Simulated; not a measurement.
# TaN: single-point calculation (part 3 of 3)

Continued. System: TaN (2 atoms in the cell). Method: DFT r2SCAN+U, scalar-relativistic, plane waves, PAW, Ueff = 1 eV on Ta atom 1 d, spin-polarised; cutoff 500 eV, 7×7×7 k-mesh, Gaussian smearing of 0.05 eV, collinear spins. The structure was built on a prototype by a generator; it need not be a known phase. It belongs to a series of runs on one base structure; here: random orbitals: random, high filling.

### The program's output, continued
```
--- Stress (GPa, compression-positive) ---
        2.747591       0.000002      -0.000004
       -0.000000       2.747657      -0.000024
       -0.000003      -0.000026       2.747514
  P = ⅓ Tr σ = 2.7476 GPa (27.476 kbar)
--- Band table (eV; the first three rows and the last of 344) ---
  k-point 0 ↑: bands = ["-49.0233", "-14.3629", "-14.3629", "-14.3629", "2.7524", "16.6934", "16.6934", "19.3024", "19.3024", "19.3025", "24.8912", "26.5719", "26.5719", "26.5719"]
  k-point 1 ↑: bands = ["-49.0046", "-14.6495", "-14.3384", "-14.3384", "3.1711", "16.0525", "16.8865", "18.9093", "18.9093", "19.5852", "26.1397", "26.6796", "26.7902", "26.7903"]
  k-point 2 ↑: bands = ["-48.9637", "-15.2526", "-14.2831", "-14.2831", "4.2134", "13.8510", "17.3608", "18.0939", "18.0939", "22.1886", "26.9320", "27.3381", "27.3381", "28.2033"]
  k-point 171 ↓: bands = ["-48.8114", "-15.4864", "-14.3825", "-14.3503", "5.2885", "13.1370", "16.3047", "18.1780", "19.4352", "24.2033", "25.1958", "26.7263", "27.9826", "31.4013"]
Occupation matrices written to [file]
--- Löwdin populations: 2 sites ---
  site symbol       q [e]    m [muB]
     0     Ta     12.1571     0.1873
     1      N      5.7744     0.0033
  spilling = 0.003803 (of n_electrons = 18.000000)
--- Occupation matrices: 1 shell (run DFT+U table (all-electron-ortho-atomic); ε = 1.64e-3) ---
  Ta0 d_5D: site group Oh (m-3m)
  Ta0 d_5D up     Tr n = 1.9747  λ = 0.257 0.257 0.257 0.601 0.601  [3× xz 0.33 (T2g 1.00) T2g(1.00) | 2× z2 0.50 (Eg 1.00) Eg(1.00)]
  Ta0 d_5D dn     Tr n = 1.7923  λ = 0.251 0.251 0.251 0.519 0.519  [3× xz 0.33 (T2g 1.00) T2g(1.00) | 2× z2 0.50 (Eg 1.00) Eg(1.00)]
  specified occupation → Ta0 d_5D up: matrix, ‖Δ‖_F = 1.2392, Tr Δ = +0.0253, displaced = 1.3273, d_λ = 0.6642; orbital distance = 1.8308
  specified occupation → Ta0 d_5D dn: matrix, ‖Δ‖_F = 0.8116, Tr Δ = -1.6923, displaced = 0.8461, d_λ = 0.8116; orbital distance = 0.0000
  Tr n, λ and their labels are of the run-group-symmetrised matrices; stabiliser: 48 of 96 elements of G0×{1,Θ} (closed), max defect 3.2e-6 at τ = 3.5e-4
```

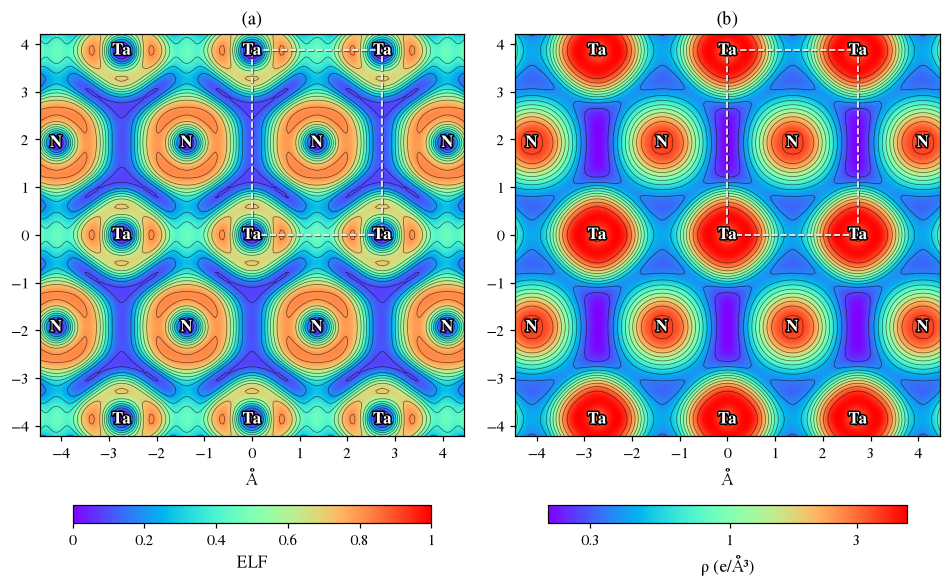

**Figure 1.** (a) ELF; (b) valence charge density (pseudo) on the (110) plane of the conventional cell. Atoms in the plane: Ta and N. Ta–N (2.37 Å): the density is about 0.39 e/Å³ at the midpoint; the ELF is about 0.15 at the midpoint; a polar contact without a shared pair, in a metal. Ta–Ta (2.73 Å): ρ is about 0.43 e/Å³ halfway; the ELF is about 0.45 at the midpoint; no shared electron pair. Away from the nuclei the density in this plane falls to 0.21 e/Å³ at its lowest. The strong features right at Ta lie inside the PAW spheres (semicore, d or f shells) and say nothing about bonding. In a PAW calculation such maps are meaningful between the atoms, not at the nuclei.

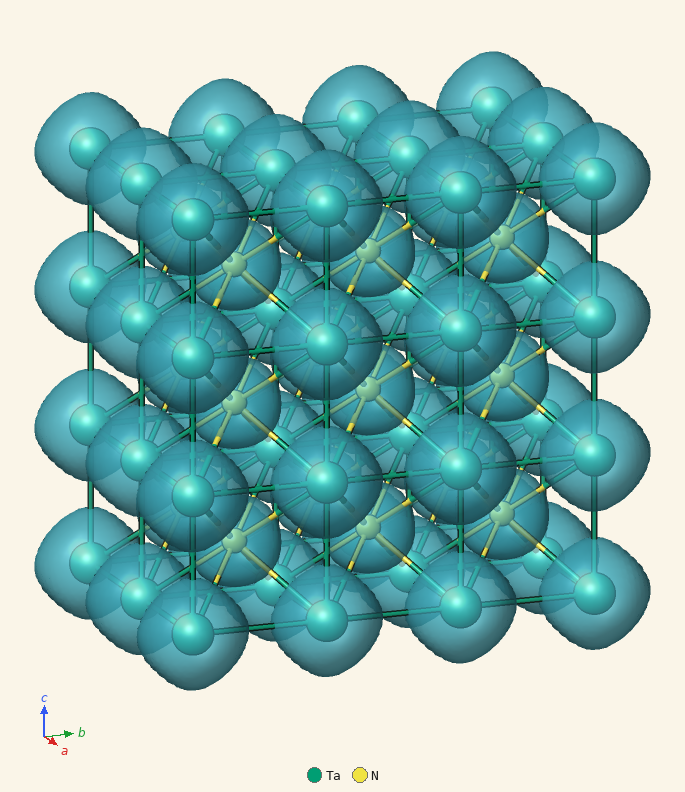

**Figure 2.** Isosurface of the valence charge density (pseudo) at 0.6 e/Å³ (cyan), seen slightly off an axis. Sticks mark near contacts. The outline is the cell set on symmetry axes. At this value the density breaks into separate islands; it holds about 75 % of the electrons treated as valence (semicore included). It is pinched off along the Ta–N (2.37 Å) and Ta–Ta (2.73 Å) contacts. On the grid the lowest density along these lines, outside the cores, is 0.39 e/Å³ (Ta–N, 2.37 Å) and 0.43 e/Å³ (Ta–Ta, 2.73 Å).

This output came from the following input.

### Input file
```yaml
crystal:
  lattice:
    - [2.73230769, 0.0, 0.0]
    - [0.0, 2.73230769, 0.0]
    - [0.0, 0.0, 2.73230769]
  atoms:
    - { symbol: Ta, position: [0.0, 0.0, 0.0], spin: 2.0 }
    - { symbol: "N", position: [0.5, 0.5, 0.5] }
basis:
  ecutwfc: 500
  ecutrho_ratio: 4
kpoints:
  mp_grid: { grid: [7, 7, 7] }
hamiltonian:
  xc: r2scan
  hubbard:
    sites:
      - { site: 0, l: d, u_eff: 1.0, starting_ns: [{ spin: up, occupation_matrix: s0up }, { spin: down, occupation_matrix: s0down }] }
    occupation_matrices:
      s0up:
        matrix:
          - [0.17488, 0.03738, 0.34082, -0.06334, 0.0397]
          - [0.03738, 0.40659, 0.03414, 0.20385, 0.41676]
          - [0.34082, 0.03414, 0.77616, -0.16731, 0.03548]
          - [-0.06334, 0.20385, -0.16731, 0.17309, 0.22009]
          - [0.0397, 0.41676, 0.03548, 0.22009, 0.46929]
      s0down:
        matrix:
          - [0.02, 0.0, 0.0, 0.0, 0.0]
          - [0.0, 0.02, 0.0, 0.0, 0.0]
          - [0.0, 0.0, 0.02, 0.0, 0.0]
          - [0.0, 0.0, 0.0, 0.02, 0.0]
          - [0.0, 0.0, 0.0, 0.0, 0.02]
    ns_hold: until_converged
scf:
  occupations: { method: gaussian, width: 0.05 }
  lower_state_search: "off"
  max_iter: 150
output:
  forces: true
  stress: true
  eigenvalues: true
  populations: true
  hubbard: { sites: [{ site: 0, l: d }] }
  write_density: true
  write_potential: true
  elf: true
  volumetric_format: npy
magnetization:
  spin_polarized: true
```

Launch command:
```bash
dft run input.yaml --threads 2 --pin off --max-ram 3072MiB --backend cpu --events-out ev --progress --plain --runs-dir out
```

### Summary

```csv
quantity,value
outcome,converged
space group (tolerance 0.01 Å),Pm-3m (221)
electrons treated,18
free energy,−10328.9889 eV
Fermi energy,22.487 eV
gap on the k-point mesh,none (metallic)
net moment of the cell,0.19 μB
integrated absolute moment,0.19 μB
pressure,2.75 GPa
largest force (length of the vector),under 0.001 eV/Å
hardware,"2 threads of AMD EPYC (Zen 5), 16 GiB of memory available, shared host"
wall time,8 s (CPU time 15 s)
peak memory,0.49 GiB
```

### Remarks

Warnings of the run: the typed occupations were not kept; no lower state was ruled out; the occupation matrices lower the symmetry. Spin–orbit coupling is left out, which matters for Ta.
